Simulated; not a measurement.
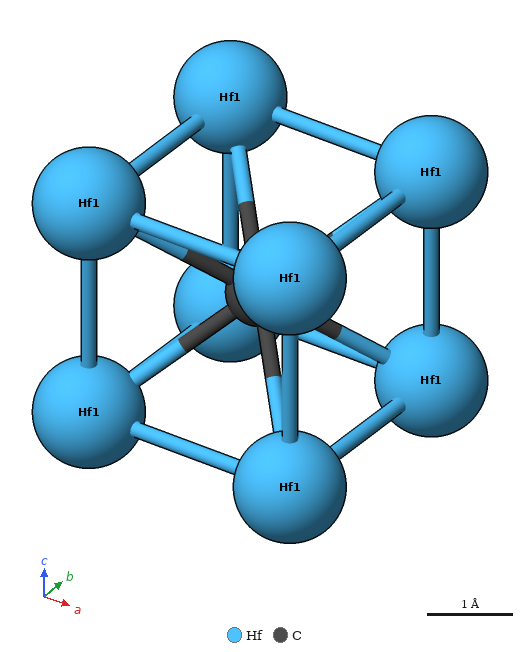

Reference structure: crystalline HfC (built on the CsCl type). The picture is a ball-and-stick view of the cell of the calculation, seen from a free direction.

Level of theory: DFT PBE, scalar-relativistic, plane waves, PAW. Set-up: plane-wave cutoff 420 eV; k-point mesh 12 × 12 × 12; occupations gaussian; smearing width 0.05 eV; no spin polarisation.

Change: All lengths are scaled by +2.3 % (volume +7.0 %), the atoms keeping their fractional coordinates. No relaxation follows.

Input
```yaml
crystal:
  lattice:
    - [2.9670556588, 0.0, 0.0]
    - [0.0, 2.9670556588, 0.0]
    - [0.0, 0.0, 2.9670556588]
  atoms:
    - { symbol: Hf, position: [0.0, 0.0, 0.0] }
    - { symbol: C, position: [0.5, 0.5, 0.5] }
basis:
  ecutwfc: 420
  ecutrho_ratio: 4
kpoints:
  mp_grid: { grid: [12, 12, 12] }
hamiltonian:
  xc: pbe
scf:
  occupations: { method: gaussian, width: 0.05 }
output:
  forces: true
  stress: true
  eigenvalues: true
```

Run as
```bash
dft run input.yaml --threads 2 --pin off --max-ram 2662MiB --backend cpu --events-out ev --progress --plain --runs-dir out
```

Predict the response.

Answer. The energy rises by 33.7 meV per atom. The pressure goes from 0.0 to −12.0 GPa. All forces vanish by symmetry. Among the bonded contacts that change: Hf–Hf 2.901 → 2.967 Å, C–Hf 2.512 → 2.570 Å. The space group stays Pm-3m (No. 221).

The changed structure in the same view:

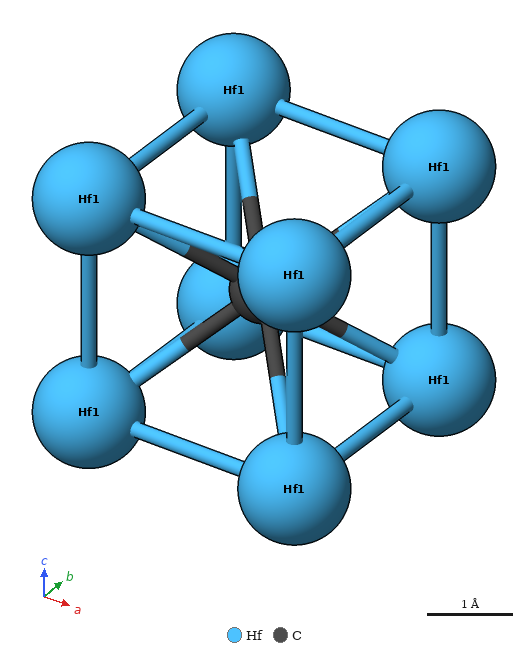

Run times: of two timed runs behind this (PBE single point; inputs of 2 atoms), the shorter needed 1.3 s of wall time and the longer 1.7 s, on 2 threads of Arm Neoverse V1. The hosts were shared with other jobs. The program was a development build.
